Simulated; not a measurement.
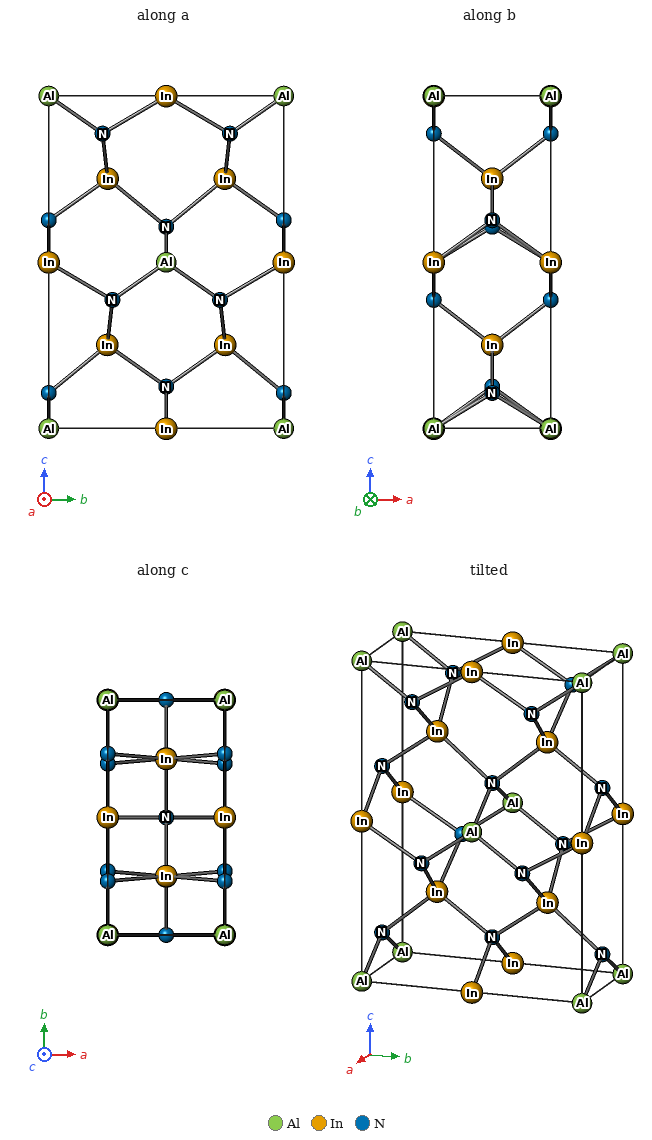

Ball-and-stick drawing of the structure, looking along the a axis, along the b axis, along the c axis and slightly off an axis. The frame is the conventional unit cell; atoms at its boundary are shown with their periodic copies.

Lattice parameters: a = 3.4123 Å, b = 6.8582 Å, c = 9.7050 Å, α = 90.000°, β = 90.000°, γ = 90.000°.

Write down what is shown as a CIF with its space group and independent sites, with free fractional coordinates to two decimals.

```cif
data_structure
_symmetry_space_group_name_H-M 'A m m 2'
_symmetry_Int_Tables_number 38
_cell_length_a 3.4123
_cell_length_b 6.8582
_cell_length_c 9.7050
_cell_angle_alpha 90.000
_cell_angle_beta 90.000
_cell_angle_gamma 90.000
_cell_volume 227.11
loop_
_atom_site_label
_atom_site_type_symbol
_atom_site_symmetry_multiplicity
_atom_site_Wyckoff_symbol
_atom_site_fract_x
_atom_site_fract_y
_atom_site_fract_z
_atom_site_occupancy
Al1 Al 2 a 0.00 0.50 0.50 1
In1 In 4 e 0.50 0.25 0.75 1
In2 In 2 a 0.00 0.50 0.00 1
N1 N 2 b 0.50 0.50 0.61 1
N2 N 4 d 0.00 0.23 0.89 1
N3 N 2 b 0.50 0.50 0.13 1
```

Provenance: a structure type filled with these elements by a generator (whether the compound takes this form wasn't checked). It was relaxed with DFT, r2SCAN, plane waves, PAW.

The r2SCAN relaxation behind this (8 atoms in its input) took 38 s of wall time on 4 threads of Arm Neoverse V1, with a peak memory of 0.65 GiB. Launch command: `dft run input.yaml --threads 4 --pin off --max-ram 6451MiB --backend cpu --events-out ev --progress --plain --runs-dir out`. The host was shared, so the time is rough. The program was a development build.
